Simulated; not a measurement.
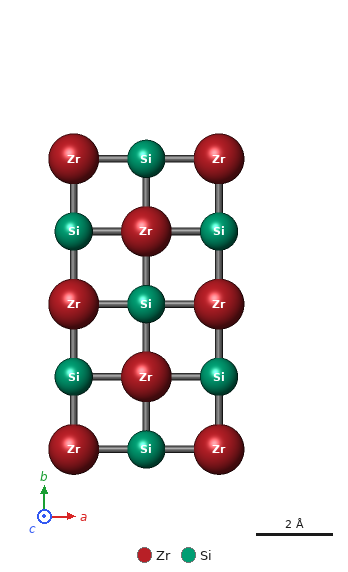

This is the input geometry for a relaxation of crystalline ZrSi$_{2}$ (a generated structure, set up in I4/mmm) (coarse preliminary run). A ball-and-stick model of the conventional cell (2 times the calculation's cell), repeated 1 × 2 × 1 with one cell outlined, seen along the c axis. Lengths and directions refer to the drawn axes.

Level of theory: DFT PBE, scalar-relativistic, plane waves, PAW.

Input
```yaml
crystal:
  lattice:
    - [-1.92785269, 1.92785269, 3.59218198]
    - [1.92785269, -1.92785269, 3.59218198]
    - [1.92785269, 1.92785269, -3.59218198]
  atoms:
    - { symbol: Zr, position: [0.0, 0.0, 0.0] }
    - { symbol: Si, position: [0.5, 0.0, 0.5] }
    - { symbol: Si, position: [0.0, 0.5, 0.5] }
basis:
  ecutwfc: 420
kpoints:
  mp_grid: { grid: [6, 6, 6] }
hamiltonian:
  xc: pbe
scf:
  occupations: { method: gaussian, width: 0.1 }
  lower_state_search: "off"
output:
  forces: true
  stress: true
  eigenvalues: true
relax:
  adjacent_minimum: "off"
  f_tol: 0.04
  max_steps: 70
  cell: { stress_tol: 0.4 }
```

Command:
```bash
dft run input.yaml --threads 1 --pin off --max-ram 2560MiB --backend cpu --events-out ev --progress --plain --runs-dir out
```

What does the optimiser find from here?

No atom moves by more than 0.005 Å relative to the cell. The volume changes by +22.0 %, with a = b 3.856 → 5.323 Å (+38.0 %), c 7.184 → 4.598 Å (−36.0 %). Some distances before and after: Si2–Si3 3.592 → 2.299 Å, Si2–Si3 (another image) 2.726 → 3.764 Å, Zr1–Si2 1.928 → 2.661 Å. New near contacts form, among them: Si2–Si3 (3.59 → 2.30 Å). The space group stays I4/mmm (No. 139). Over 14 accepted moves (16 points after the start) the energy falls by 4842 meV per atom. All forces vanish by symmetry, so only the cell relaxes. Pressure: 96.11 GPa at the start and −0.02 GPa at the end. The SCF was repeated twice at an unchanged geometry on a basis and grid sized afresh for the cell, which shifted the energy by 74.2 meV per atom at most. The run took 17 s on 1 thread of Intel(R) Xeon(R) 6975P-C (Granite Rapids) (shared host), peak memory 0.39 GiB.

The structure at the end:

```
CELL_PARAMETERS angstrom
-2.66136 2.66136 2.29918
2.66136 -2.66136 2.29918
2.66136 2.66136 -2.29918
ATOMIC_POSITIONS crystal
Zr 0.00000 0.00000 0.00000
Si 0.50000 0.00000 0.50000
Si 0.00000 0.50000 0.50000
```

The end point in the same view:

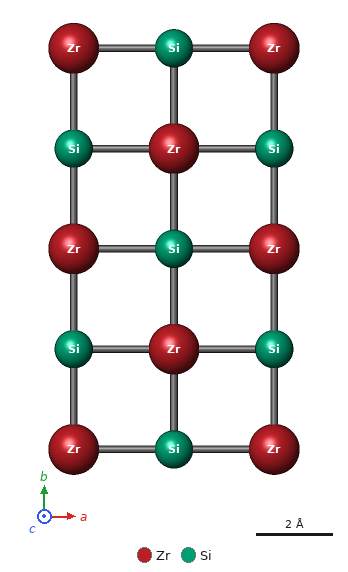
